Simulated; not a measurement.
Sn25O47: several calculations on one system

Part 1: Relaxation

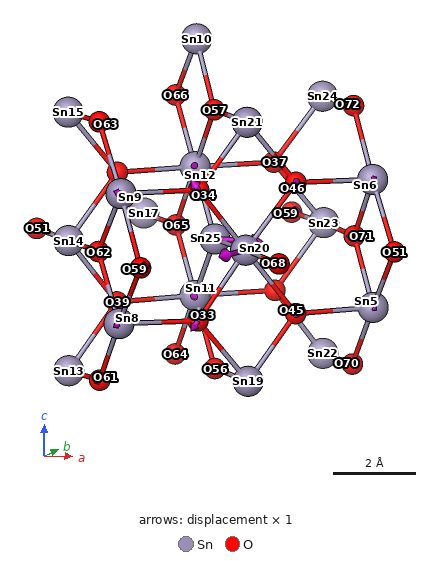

A relaxation of a defect cell of composition Sn$_{25}$O$_{47}$ (cell charge +2). The starting structure is drawn; purple arrows show the displacements, at their true length.

The picture is a ball-and-stick view of the atoms within 5.0 Å of the atom that moves most (axes of the cell of the calculation (origin shifted)), seen slightly off an axis.

These are results of DFT, PBEsol, PAW, plane waves, not measurements. (plane-wave cutoff 420 eV; k-point mesh 1 × 1 × 1; mesh shifted by (0.25, 0.25, 0.25); no spin polarisation; atoms relaxed in a fixed cell; force threshold 0.03 eV/Å; at most 80 steps)

**Atoms of which element are displaced furthest, and by how much?**

Tin: up to 1.25 Å, against 0.37 Å for oxygen.

**Describe the change and its energy.**

Over 18 geometry steps the energy falls by 17.342 eV per cell of the calculation. The largest force component goes from 17 to 0.028 eV/Å. The atom that moves furthest is a Sn atom (1.25 Å along +a). By element the largest moves are Sn 1.25 Å, O 0.37 Å. The lattice vectors keep their values. Some distances before and after: O–Sn 3.615 → 2.204 Å, O–Sn 3.470 → 2.187 Å, Sn–Sn 2.073 → 2.988 Å, O–Sn 2.082 → 2.972 Å. New near contacts form, among them: O–Sn (2.94 → 2.09 Å), O–Sn (2.94 → 2.10 Å), O–Sn (3.47 → 2.19 Å), O–Sn (3.62 → 2.20 Å). Near contacts open, among them: O–Sn (2.08 → 2.97 Å), O–Sn (2.11 → 2.97 Å). Among the angles between lasting bonds that change: Sn–Sn–O 178.9° → 102.0°, O–Sn–O 103.4° → 138.1°, Sn–O–Sn 129.4° → 100.5°. The run took 15 s on 1 × NVIDIA GB200 with 8 threads of Arm Neoverse-V2, peak memory 1.9 GiB.

Limits of the set-up: the cell is charged, on a uniform background, and energies carry no finite-size correction.

Part 2: Relaxation

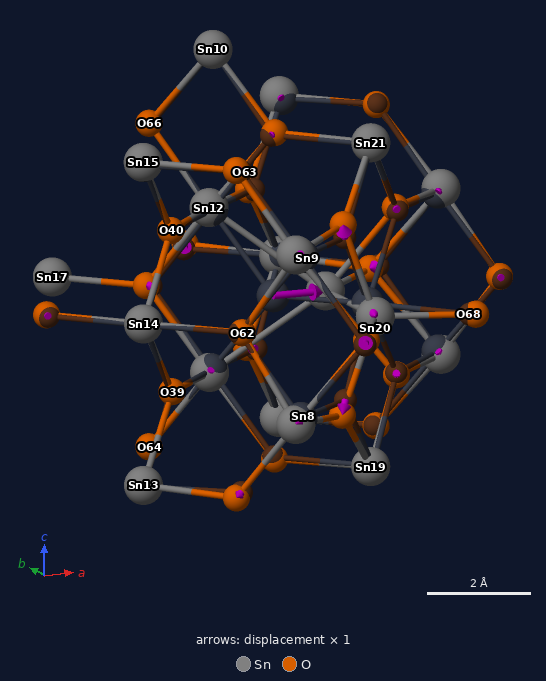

A relaxation of a defect cell of composition Sn25O47 (cell charge −1). The starting structure is drawn faded, the final one solid; purple arrows show the displacements, at their true length.

Style: ball-and-stick. Shown: the atoms within 5.0 Å of the atom that moves most (axes of the cell of the calculation (origin shifted)), slightly off an axis.

Method: DFT, PBEsol, PAW, plane waves. Settings: plane-wave cutoff 420 eV; k-point mesh 1 × 1 × 1; mesh shifted by (0.25, 0.25, 0.25); collinear spin; atoms relaxed in a fixed cell; force threshold 0.03 eV/Å; at most 80 steps.

Question: Which element moves most?

Answer: Tin: up to 1.16 Å, against 0.39 Å for oxygen.

Question: What happened in the run?

Answer: The energy falls by 13.207 eV per cell of the calculation in 17 accepted moves (18 points after the start). Largest force component: 16 eV/Å at the start, 0.025 eV/Å at the end. The line search rejected the trial step at point 16 of the run, counted from 0. The atom that moves furthest is a Sn atom (1.16 Å roughly along +a). By element the largest moves are Sn 1.16 Å, O 0.39 Å. The lattice vectors keep their values. Among the contacts that change: O–Sn 3.615 → 2.199 Å, O–Sn 3.470 → 2.214 Å, O–Sn 2.082 → 2.920 Å, O–Sn 2.106 → 2.921 Å. New near contacts form, among them: O–Sn (2.94 → 2.17 Å), O–Sn (3.47 → 2.21 Å), O–Sn (3.62 → 2.20 Å). Near contacts open, among them: O–Sn (2.08 → 2.92 Å), O–Sn (2.11 → 2.92 Å). Among the angles between lasting bonds that change: Sn–Sn–O 178.9° → 105.5°, O–Sn–O 103.4° → 138.8°, Sn–Sn–Sn 101.2° → 72.0°. Cost: 19 s on 1 × NVIDIA GB200 with 8 threads of Arm Neoverse-V2, peak memory 1.9 GiB.

Limits of the set-up: the cell is charged, on a uniform background, and energies carry no finite-size correction.

Part 3: Defect

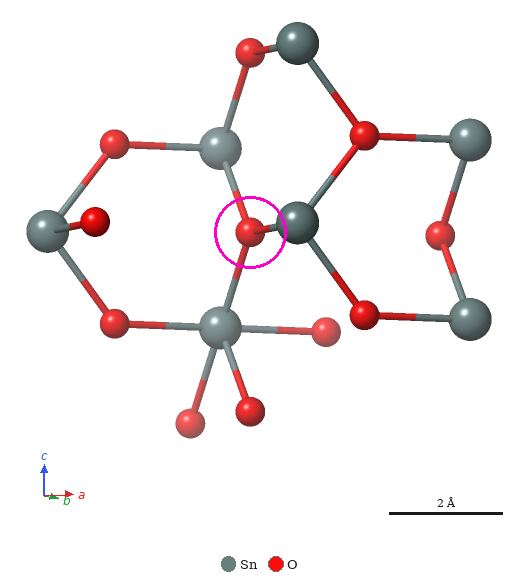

Perfect SnO2. The picture is a ball-and-stick view of the atoms within 4.6 Å of one point, in a slice 4.2 Å thick across the line of sight, seen from a free direction.

Method: DFT, PBEsol, PAW, plane waves. Settings: plane-wave cutoff 420 eV; k-point mesh 1 × 1 × 1; mesh shifted by (0.25, 0.25, 0.25); collinear spin. Fermi-Dirac smearing of 0.01 eV. A uniform background neutralises the charged cell. The axes drawn are those of the host's conventional cell.

An oxygen atom is replaced by tin at the ringed place, in charge state −1. The supercell has 72 sites, and the atoms are relaxed at the host's cell.

Predict the relaxed surroundings of the defect.

In the host the O atom has 3 Sn at 2.07 Å; the Sn atom ends with 3 O at 2.17 to 2.21 Å. Of the host's atoms, a tin atom moves furthest from its site, by 1.09 Å. The Sn atom itself moves about 1.14 Å from where it was put, the exact value depending on how a shift of the host is counted. The cell's net moment is 1.00 μB.

The relaxed defect, seen from the same direction:

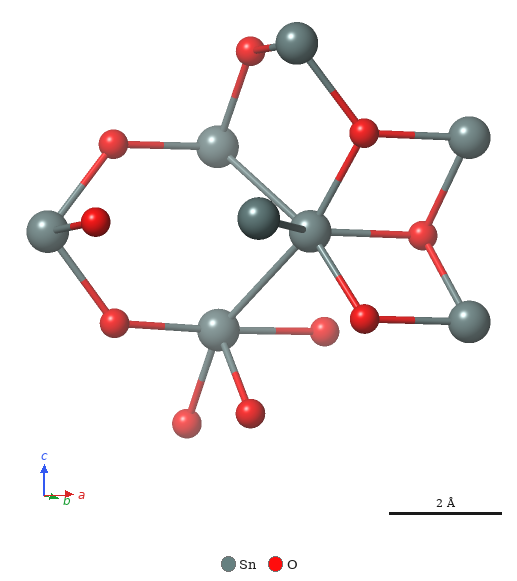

Limits of the set-up: the cell is charged, on a uniform background, and energies carry no finite-size correction.

Part 4: Defect

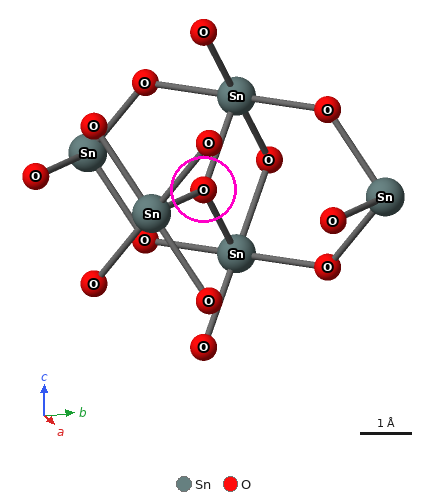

Perfect SnO$_{2}$. The picture is a ball-and-stick view of the atoms within 3.8 Å of one point, seen slightly off an axis.

All numbers below come from DFT, PBEsol, PAW, plane waves. Settings: plane-wave cutoff 420 eV; k-point mesh 1 × 1 × 1; mesh shifted by (0.25, 0.25, 0.25); no spin polarisation. Fermi-Dirac smearing of 0.01 eV. A uniform background neutralises the charged cell. The axes drawn are those of the host's conventional cell.

An oxygen atom is replaced by tin at the ringed place, in charge state −2. The supercell has 72 sites, and the atoms are relaxed at the host's cell.

### Predict the relaxed surroundings of the defect.

In the host the O atom has 3 Sn at 2.07 Å; the Sn atom ends with 3 O at 2.22 to 2.27 Å, 1 Sn at 2.59 Å. Of the host's atoms, a tin atom moves furthest from its site, by 1.05 Å. The Sn atom itself moves about 1.07 Å from where it was put, the exact value depending on how a shift of the host is counted.

The relaxed defect, seen from the same direction:

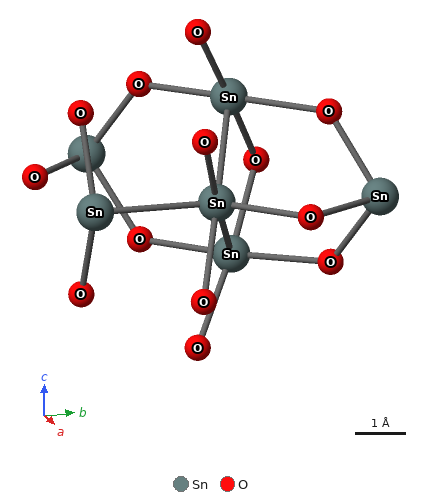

Limits of the set-up: the cell is charged, on a uniform background, and energies carry no finite-size correction.
